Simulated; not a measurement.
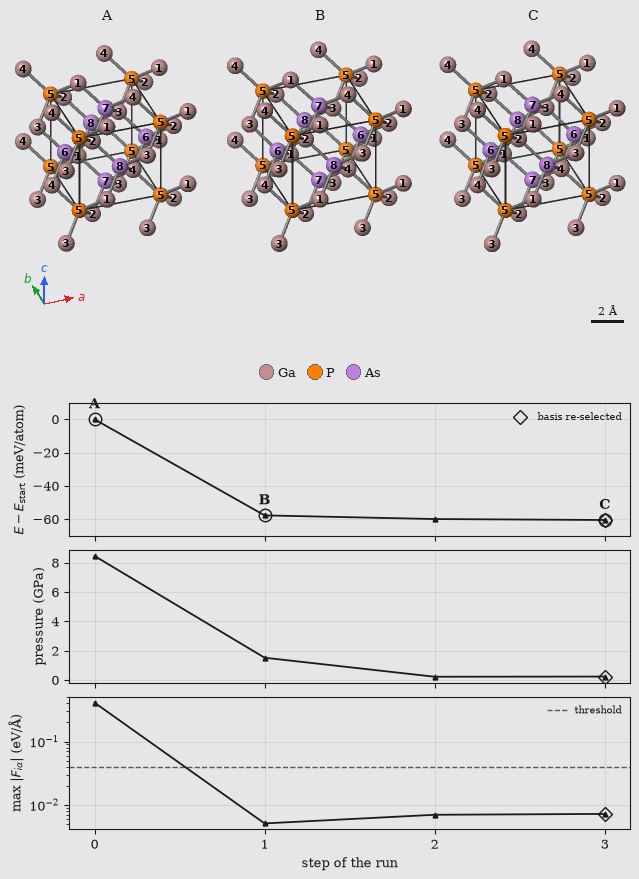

Frames of a relaxation of solid Ga4As3P (a generated structure, set up in P-43m) (coarse preliminary run), marked on the history of the run. The picture is a ball-and-stick view of the cell of the calculation, seen from a free direction.

Level of theory: DFT PBE, scalar-relativistic, plane waves, PAW. Settings: plane-wave cutoff 420 eV; k-point mesh 4 × 4 × 4; occupations gaussian; smearing width 0.1 eV; no spin polarisation; cell and atoms relaxed; force threshold 0.04 eV/Å; at most 70 steps.

**What happens along the run?**

The largest moves relative to the cell, 0.045 Å, are those of Ga1, Ga2, Ga3 and Ga4. Ga1 goes along [−1 1 −1]. P and As stay in place. The volume changes by +10.3 %, with a = b = c 5.494 → 5.676 Å (+3.3 %). Near-neighbour distances that change, for instance: Ga1–As6 2.379 → 2.473 Å, Ga1–P5 2.379 → 2.413 Å. The space group stays P-43m (No. 215). After 2 accepted moves (3 points after the start) the energy has fallen by 60.4 meV per atom. The largest force component goes from 0.41 to 0.0072 eV/Å. Pressure: 8.47 GPa at the start and 0.24 GPa at the end. At 1 point the geometry stayed and the basis and grid were re-selected for the new cell (energy shift of 0.6 meV per atom at most each time). Energy changes below include the shifts from bases selected anew. From step 0 to 1: Ga atoms move most (0.05 Å), volume +8.2 %, energy −57.7 meV per atom. From step 1 to 3: volume +1.9 %, energy −2.8 meV per atom.

Time and hardware: the PBE cell relaxation behind this (8 atoms in its input) took 14 s of wall time on one thread of AMD EPYC 9R45 (Zen 5), with a peak memory of 0.51 GiB. The command was `dft run input.yaml --threads 1 --pin off --max-ram 2560MiB --backend cpu --events-out ev --progress --plain --runs-dir out`. The host was shared, and the program was a development build.
